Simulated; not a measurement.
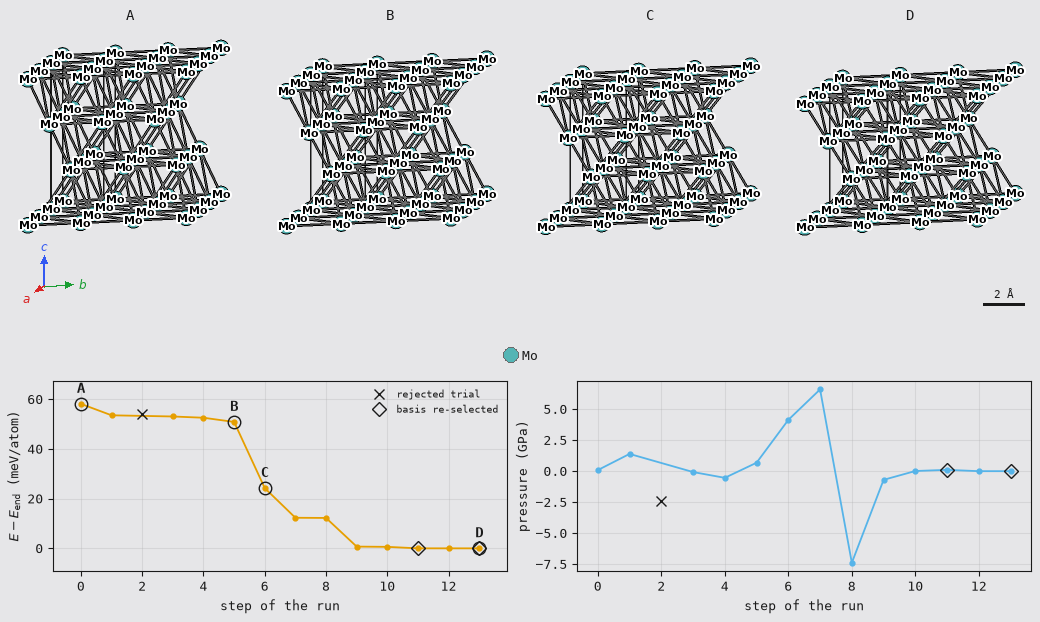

Frames of a relaxation of solid Mo (a generated structure, set up in R-3m), marked on the history of the run. A ball-and-stick model of the cell of the calculation, repeated 3 × 3 × 1 with one cell outlined, seen slightly off an axis.

Case: stacking ABC.

Method: DFT PBEsol, scalar-relativistic, plane waves, PAW.

Input file:
```yaml
crystal:
  lattice:
    - [2.7300657465, 0.0, 0.0]
    - [-1.3650328733, 2.3643062905, 0.0]
    - [0.0, 0.0, 7.2583692832]
  atoms:
    - { symbol: Mo, position: [0.0, 0.0, 0.0] }
    - { symbol: Mo, position: [0.3333333333, 0.6666666667, 0.3333333333] }
    - { symbol: Mo, position: [0.6666666667, 0.3333333333, 0.6666666667] }
basis:
  ecutwfc: 420
kpoints:
  mp_grid: { grid: [18, 18, 7] }
hamiltonian:
  xc: pbesol
scf:
  occupations: { method: gaussian, width: 0.1 }
output:
  forces: true
  stress: true
  eigenvalues: true
  populations: true
relax:
  adjacent_minimum: "off"
  f_tol: 0.01
  max_steps: 45
  cell: { stress_tol: 0.05 }
```

Run as
```bash
dft run input.yaml --threads 1 --pin off --max-ram 2560MiB --backend cpu --events-out ev --progress --plain --runs-dir out
```

Question: What happens along the run?

Answer: Over 10 accepted moves (13 points after the start) the energy falls by 58.1 meV per atom. All forces vanish by symmetry, so only the cell relaxes. Pressure: 0.09 GPa at the start and 0.00 GPa at the end. The line search rejected the trial step at point 2 of the run, counted from 0. At 2 points the geometry stayed and the basis and grid were re-selected for the new cell (energy shift of 0.6 meV per atom at most each time). The atoms keep their places relative to the cell (all moves are under 0.005 Å). The volume changes by +0.7 %, with a = b 2.730 → 2.978 Å (+9.1 %), c 7.258 → 6.142 Å (−15.4 %). Near-neighbour distances that change, for instance: Mo1–Mo1 2.730 → 2.978 Å, Mo1–Mo2 2.888 → 2.673 Å. The space group stays R-3m (No. 166). Cost: 53 s on 1 thread of AMD EPYC 9R45 96-Core Processor (Zen 5), with other jobs on the host, peak memory 0.56 GiB. From step 0 to 5: volume −0.7 %, energy −7.3 meV per atom. From step 5 to 6: volume −0.6 %, energy −26.6 meV per atom. From step 6 to 13: volume +2.0 %, energy −24.2 meV per atom.

| step | E − E(0), meV/atom | pressure, GPa | volume, Å³/atom | note |
| --- | --- | --- | --- | --- |
| 0 | 0.00 | 0.09 | 15.617 |  |
| 1 | -4.60 | 1.39 | 15.486 |  |
| 2 | -3.97 | -2.39 | 15.711 | rejected |
| 3 | -5.08 | -0.07 | 15.568 |  |
| 4 | -5.58 | -0.54 | 15.577 |  |
| 5 | -7.27 | 0.68 | 15.511 |  |
| 6 | -33.90 | 4.14 | 15.411 |  |
| 7 | -45.83 | 6.59 | 15.370 |  |
| 8 | -45.91 | -7.39 | 16.194 |  |
| 9 | -57.43 | -0.70 | 15.755 |  |
| 10 | -57.54 | 0.01 | 15.712 |  |
| 11 | -58.14 | 0.11 | 15.712 | same geometry, new basis |
| 12 | -58.14 | 0.00 | 15.720 |  |
| 13 | -58.14 | 0.00 | 15.720 | same geometry, new basis |
